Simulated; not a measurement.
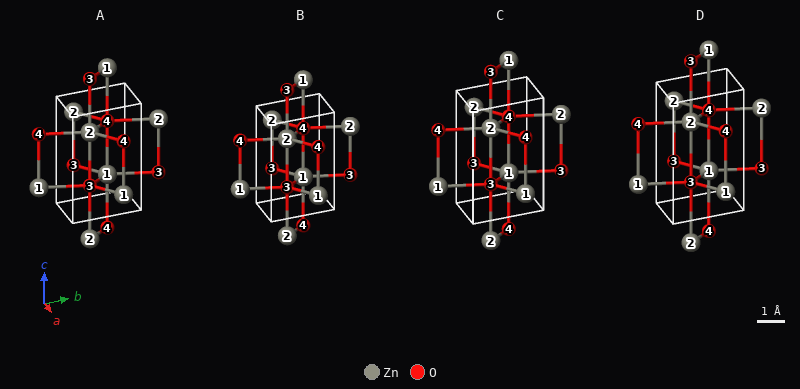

4 geometries from one relaxation of a crystal of ZnO (a generated structure, set up in P6_3/mmc) (coarse preliminary run), in shuffled order. A ball-and-stick model of the cell of the calculation, seen slightly off an axis.

All numbers below come from an electronic-structure code, DFT PBE, scalar-relativistic, plane waves, PAW. Set-up: plane-wave cutoff 420 eV; k-point mesh 6 × 6 × 6; occupations gaussian; smearing width 0.1 eV; no spin polarisation; cell and atoms relaxed; force threshold 0.04 eV/Å; at most 70 steps.

### Put them in the order of the run, from the start to the converged end.

B, A, C, D. They are steps 0, 2, 5, 12, at +1428 meV per atom, +248 meV per atom, +143 meV per atom relative to the last. Over 9 accepted moves (12 points after the start) the energy falls by 1428 meV per atom. All forces vanish by symmetry, so only the cell relaxes. Pressure: 160.85 GPa at the start and 0.02 GPa at the end. At 3 points the geometry stayed and the basis and grid were re-selected for the new cell (energy shift of 110 meV per atom at most each time). No atom moves by more than 0.005 Å relative to the cell. Cell: a = b 3.078 → 3.447 Å (+12.0 %), c 3.705 → 4.608 Å (+24.4 %). Volume +55.9 %. Among the contacts that change: Zn1–O4 1.852 → 2.304 Å, Zn1–O3 1.777 → 1.990 Å. The space group stays P6_3/mmc (No. 194).

The PBE cell relaxation behind this (4 atoms in its input) took 22 s (wall time) on one thread of Arm Neoverse V1, with a peak memory of 0.33 GiB. Launch command: `dft run input.yaml --threads 1 --pin off --max-ram 2048MiB --backend cpu --events-out ev --progress --plain --runs-dir out`. The host was shared with other jobs. The program was a development build.
